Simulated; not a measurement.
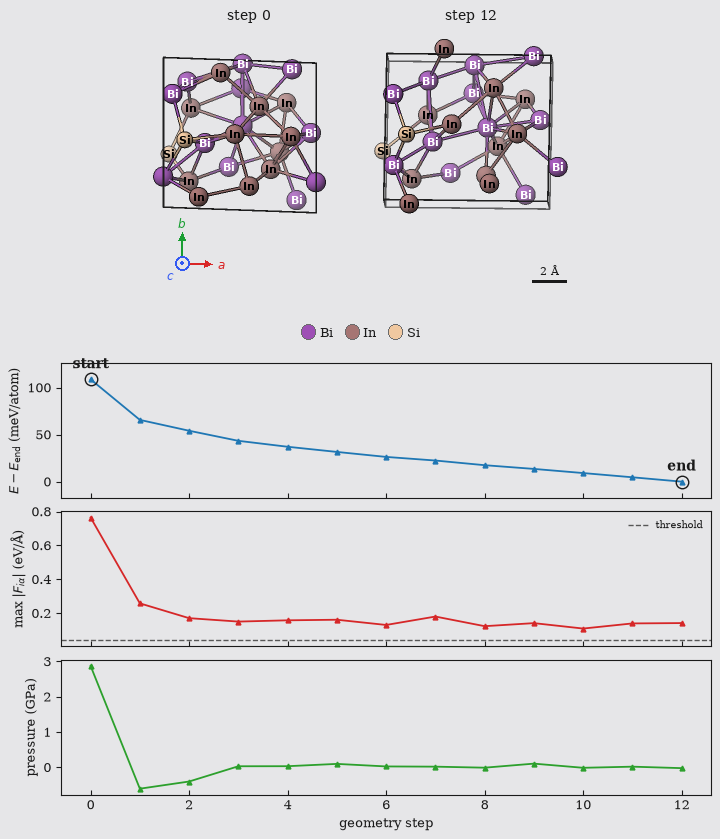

First and last geometry of a relaxation of an amorphous cell of composition In11Si2Bi11 (coarse preliminary run), with the history of the run. A ball-and-stick model of the cell of the calculation, seen along the c axis.

Case: the quenched liquid.

Method: DFT PBE, scalar-relativistic, plane waves, PAW. (plane-wave cutoff 420 eV; k-point mesh 2 × 2 × 2; occupations gaussian; smearing width 0.1 eV; mesh shifted by (0.5, 0.5, 0.5); no spin polarisation; cell and atoms relaxed; force threshold 0.04 eV/Å; at most 70 steps)

Read the history and describe the run.

Answer. The run was cut off at its time limit before it had confirmed the relaxation, so the last structure need not be the relaxed one. The largest move relative to the cell is that of an In atom, 1.31 Å roughly along [−1 3 1]. Largest moves by element: In 1.31 Å, Bi 1.21 Å, Si 0.62 Å. The drawn cell changes as follows: a 9.164 → 9.839 Å (+7.4 %), b 8.980 → 8.794 Å (−2.1 %), c 8.650 → 8.707 Å (+0.7 %), α 87.6° → 81.4°, β 88.2° → 89.8°, γ 92.0° → 89.3°; the volume changes by +4.8 %. Among the contacts that change: In–In 3.268 → 5.076 Å, Bi–In 5.478 → 3.744 Å, Bi–Bi 3.002 → 4.727 Å, Bi–In 5.178 → 3.462 Å. Bond angles that change, for instance: Bi–In–In 116.8° → 64.5°, Bi–In–In 119.9° → 68.7°, Bi–In–Bi 150.5° → 103.8°. After 12 geometry steps the energy has fallen by 109 meV per atom. Largest force component: 0.76 eV/Å at the start, 0.14 eV/Å at the end. The pressure goes from 2.87 to −0.02 GPa. Cost: 13 min on 2 threads of Arm Neoverse V1, on a shared host, peak memory 1.7 GiB.
